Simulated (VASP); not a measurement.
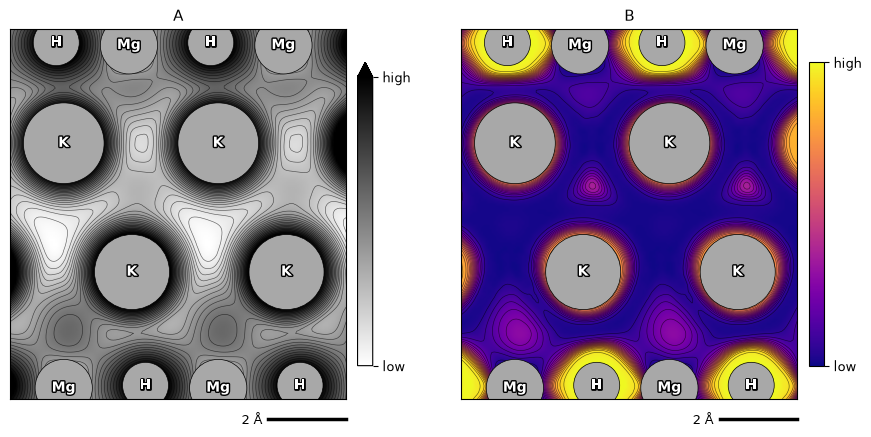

K₂MgH₄: 2 fields on the (101) plane of the conventional cell, with unlabelled colour scales. Grey discs cover the atomic cores.

Space group P1; a generated structure, not necessarily the stable one; not relaxed (largest force 1.5 eV/Å); computed pressure about 3 GPa in this cell.

Level of theory: Kohn-Sham DFT of a periodic cell, PBE, VASP PAW PBE potentials, recommended in VASP 6.6.1.

Question: The panels show electron localisation function and valence pseudo-density in some order. Assign them.

Answer: Panel A: valence pseudo-density. Panel B: electron localisation function. From the grid: Mg–H (2.10 Å): the density is about 0.13 e/Å³ at the midpoint; the ELF climbs to about 1 towards the hydrogen: a hydride-like H with a filled shell, bound largely ionically.

Run time: the PBE single point behind this (7 atoms in its input) took 56 s on one MPI rank of Intel Xeon Platinum 8488C (Sapphire Rapids). Launch command: `mpirun -np 1 vasp_std > vasp.out`. The host was shared with other jobs.
